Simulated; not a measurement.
System: CsCl-type KF, space group Pm-3m (No. 221), 2 atoms in the cell, relaxed with r2SCAN; cubic a = 3.179 Å. Starting point: PBE, built-in PAW set, no spin polarisation, no spin-orbit coupling, 4×4×4 k mesh, 420 eV cutoff, fixed occupations. Many-body step: G0W0 with empty bands 95, screening cutoff 120 eV and frequency treatment contour deformation.

In PBE the smallest gap over these k points is 6.82 eV, with direct gaps of 6.85 eV at Γ, 8.68 eV at M and 9.62 eV at X.

Q: What does G0W0 give?

A: Over the k points that were corrected, the smallest gap goes from 6.82 eV in PBE (M to Γ) to 10.20 eV in G0W0 (M to Γ), a change of +3.38 eV (+50 %). Counted from the valence top, the lowest empty level moves by +3.38 eV at Γ, +4.22 eV at M and +4.62 eV at X; over the 8 points that were corrected the shifts run from +3.38 to +4.80 eV: a spread of 1.42 eV on a mean of 4.18 eV, so one scissor shift doesn't describe this level. Only two empty levels a point were corrected, so a higher one could drop under them. The top filled level also moves against the valence top, by −0.19 eV at R. The quasiparticle weight (renormalisation factor) lies between 0.79 and 0.88 for the top filled and first empty levels.

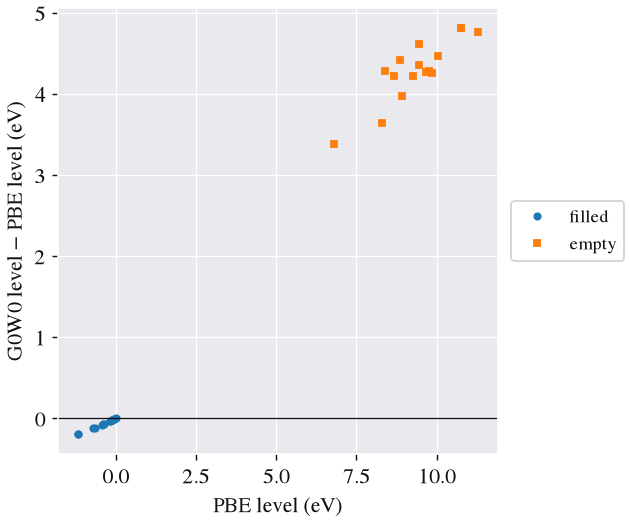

Change of each level from PBE to G0W0 against its PBE energy, both sets counted from their own valence top.

| k point | PBE direct gap (eV) | G0W0 direct gap (eV) |
| --- | --- | --- |
| Γ | 6.85 | 10.24 |
| M | 8.68 | 12.89 |
| X | 9.62 | 14.27 |

The k mesh is coarse (spacing up to 0.49 Å⁻¹), so the values aren't converged. The usual form of KF is rocksalt. Bands, cutoffs and mesh are finite, so these values aren't at the basis limit.

Run time: the run behind this (2 atoms in its input) took 4.9 s (wall time) on 2 threads of Arm Neoverse V1, with a peak memory of 0.28 GiB. Launch command: `dft run input.yaml --threads 2 --pin off --max-ram 2211MiB --backend cpu --events-out ev --progress --plain --runs-dir out`. The host was shared, and the program was a development build.
